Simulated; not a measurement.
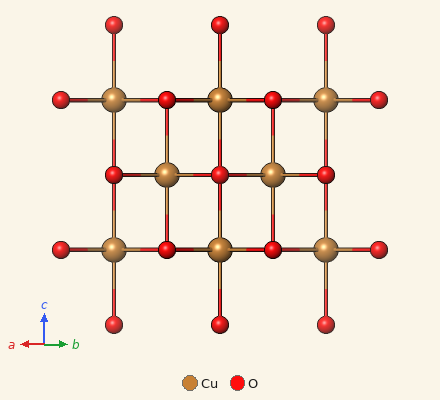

The structure, seen along [110]; the drawing may span several cells.

Given this structure, coordinates from a relaxation (final pressure about -11 GPa) with DFT, PAW plane waves, pbe+U; the starting structure was generated, so it need not be a known form of this composition, written in its standard cell:

```yaml
crystal:
  lattice:
    - [4.37288, 0.00000, 0.00000]
    - [0.00000, 4.37288, 0.00000]
    - [0.00000, 0.00000, 4.37288]
  atoms:
    - { symbol: Cu, position: [0.00000, 0.00000, 0.00000] }
    - { symbol: O, position: [0.50000, 0.00000, 0.00000] }
    - { symbol: Cu, position: [0.00000, 0.50000, 0.50000] }
    - { symbol: O, position: [0.50000, 0.50000, 0.50000] }
    - { symbol: Cu, position: [0.50000, 0.00000, 0.50000] }
    - { symbol: O, position: [0.00000, 0.00000, 0.50000] }
    - { symbol: Cu, position: [0.50000, 0.50000, 0.00000] }
    - { symbol: O, position: [0.00000, 0.50000, 0.00000] }
```

Predict the [110] zone-axis pattern (200 kV, kinematic, B = 0.3 Å²).

The spots form a centred rectangular net with both shortest vectors at d = 2.52 Å, 70.5° apart. They are -1 1 -1 and -1 1 1. The pattern has symmetry 2mm. The lattice centring (F) removes all reflections that break h + k = 2n, h + l = 2n.

Strongest reflections with d > 0.80 Å, one of each family (|F|² from tabulated Gaussian fits of the electron scattering factors, times a small damping for the curvature of the Ewald sphere):

```tsv
hkl	d (Å)	I (strongest = 100)
0 0 2	2.186	100
2 -2 0	1.546	55
2 -2 2	1.262	35
0 0 4	1.093	25
1 -1 1	2.525	19
2 -2 4	0.893	14
```

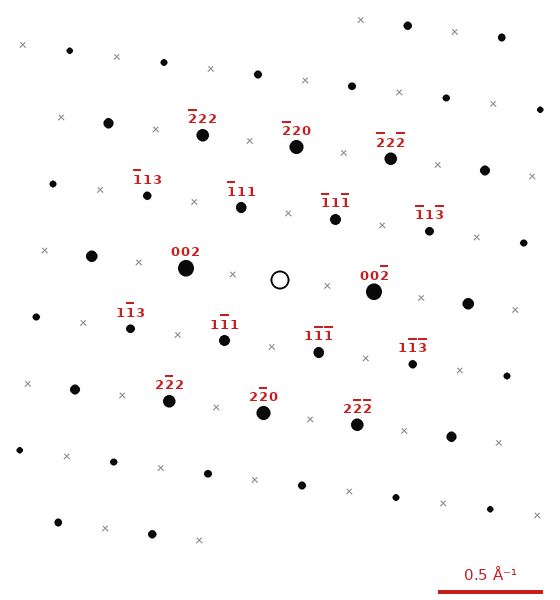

Calculated pattern, seen from the source side with [110] pointing towards the source; crosses mark the places of extinct reflections.

The run behind this (4 atoms in its input) needed 29 s (wall time) on 2 threads of Intel Xeon Platinum 8488C (Sapphire Rapids), with a peak memory of 0.52 GiB. The command was `dft run input.yaml --threads 2 --pin off --max-ram 4096MiB --backend cpu --events-out ev --progress --plain --runs-dir out`. The host was shared with other jobs. The program was a development build.
